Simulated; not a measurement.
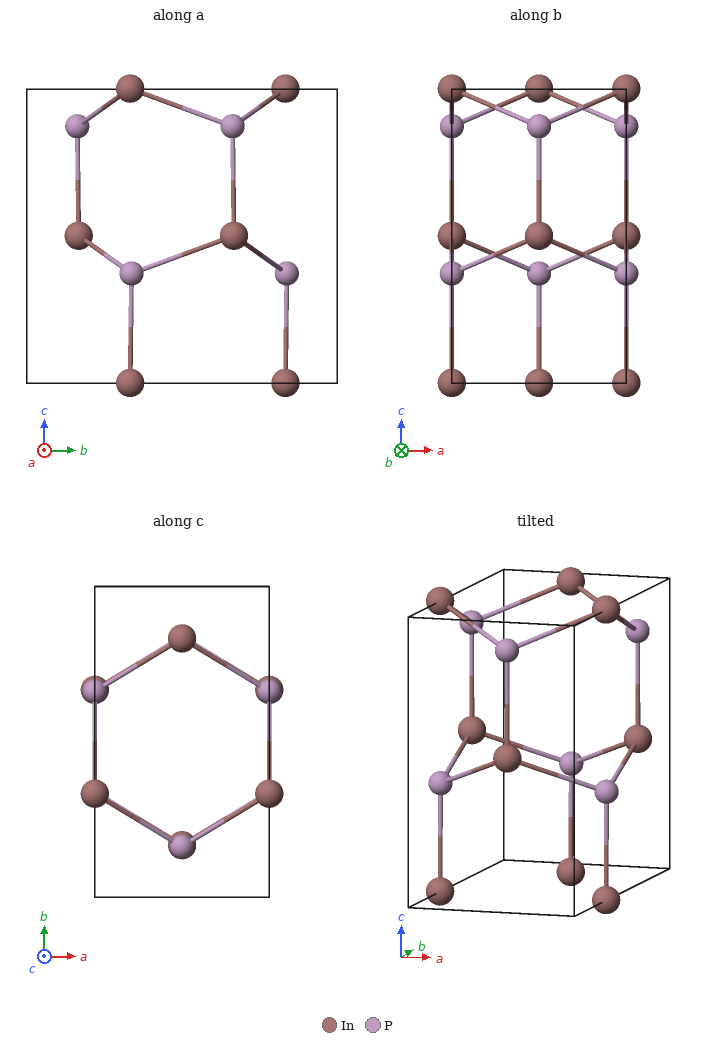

An orthographic ball-and-stick view of the structure, along the a axis, along the b axis, along the c axis and slightly off an axis. The conventional unit cell is drawn as a box.

Lattice parameters: a = 4.0568 Å, b = 7.2231 Å, c = 6.8449 Å, α = 90.000°, β = 90.000°, γ = 90.000°.

### Express the structure as a CIF in P1 with every atom of the cell, with free fractional coordinates to two decimals.

```cif
data_structure
_symmetry_space_group_name_H-M 'P 1'
_symmetry_Int_Tables_number 1
_cell_length_a 4.0568
_cell_length_b 7.2231
_cell_length_c 6.8449
_cell_angle_alpha 90.000
_cell_angle_beta 90.000
_cell_angle_gamma 90.000
_cell_volume 200.57
loop_
_atom_site_label
_atom_site_type_symbol
_atom_site_fract_x
_atom_site_fract_y
_atom_site_fract_z
_atom_site_occupancy
In1 In 0.00 0.33 0.00 1
In2 In 0.50 0.17 0.50 1
P1 P 0.00 0.34 0.37 1
P2 P 0.50 0.16 0.87 1
In3 In 0.50 0.83 0.00 1
In4 In 0.00 0.67 0.50 1
P3 P 0.50 0.84 0.37 1
P4 P 0.00 0.66 0.87 1
```

The structure was taken from a structure type filled with these elements by a generator (whether the compound takes this form wasn't checked). The cell was then strained or its atoms displaced on purpose. It was run through an electronic-structure code as a DFT input.

Timing: the PBE single point behind this (4 atoms in its input) took 9.6 s of wall time on 4 threads (processor not recorded). Launch command: `dft run input.yaml --threads 4 --pin off --max-ram 3686MiB --backend cpu --events-out ev --progress --plain --runs-dir out`. The program was a development build.
